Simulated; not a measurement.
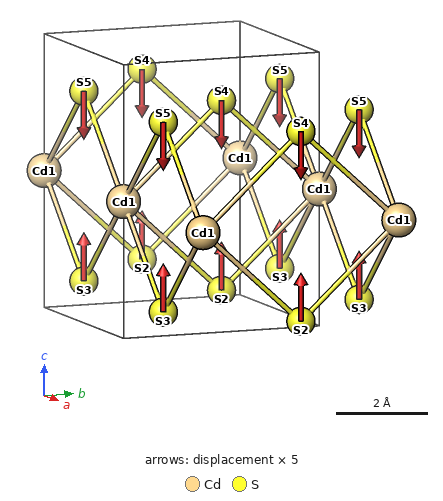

This is a relaxation of crystalline CdS₄ (a generated structure, set up in P4/mmm) (coarse preliminary run). The starting structure is drawn; red arrows show the displacements (the part carried along by the change of the cell is left out), magnified 5 times.

The picture is a ball-and-stick view of the cell of the calculation, repeated 2 × 1 × 1 with one cell outlined, seen slightly off an axis.

All numbers below come from DFT PBE, scalar-relativistic, plane waves, PAW. Set-up: plane-wave cutoff 420 eV; k-point mesh 4 × 4 × 4; occupations gaussian; smearing width 0.1 eV; no spin polarisation; cell and atoms relaxed; force threshold 0.04 eV/Å; at most 70 steps.

Q: Which element moves most?

A: Sulfur: up to 0.22 Å, against 0.00 Å for cadmium.

Q: Describe the change and its energy.

A: After 6 accepted moves (9 points after the start) the energy has fallen by 174 meV per atom. Largest force component: 1.6 eV/Å at the start, 0.00049 eV/Å at the end. The pressure goes from 0.88 to −0.01 GPa. The line search rejected the trial steps at points 5, 6 of the run, counted from 0. The SCF was repeated once at an unchanged geometry on a basis and grid sized afresh for the cell, which shifted the energy by 0.2 meV per atom at most. The largest moves relative to the cell, 0.22 Å, are those of S2, S3, S4 and S5. S2 goes along +c. Cd stays in place. The drawn cell changes as follows: a = b 4.688 → 4.832 Å (+3.1 %), c 6.150 → 5.014 Å (−18.5 %); the volume changes by −13.4 %. Among the contacts that change: Cd1–S2 3.170 → 2.853 Å, S2–S4 1.882 → 1.978 Å. The space group stays P4/mmm (No. 123). The run took 39 s on 1 thread of Intel(R) Xeon(R) Platinum 8259CL CPU @ 2.50GHz (Skylake/Cascade Lake), with other jobs on the host, peak memory 0.46 GiB.
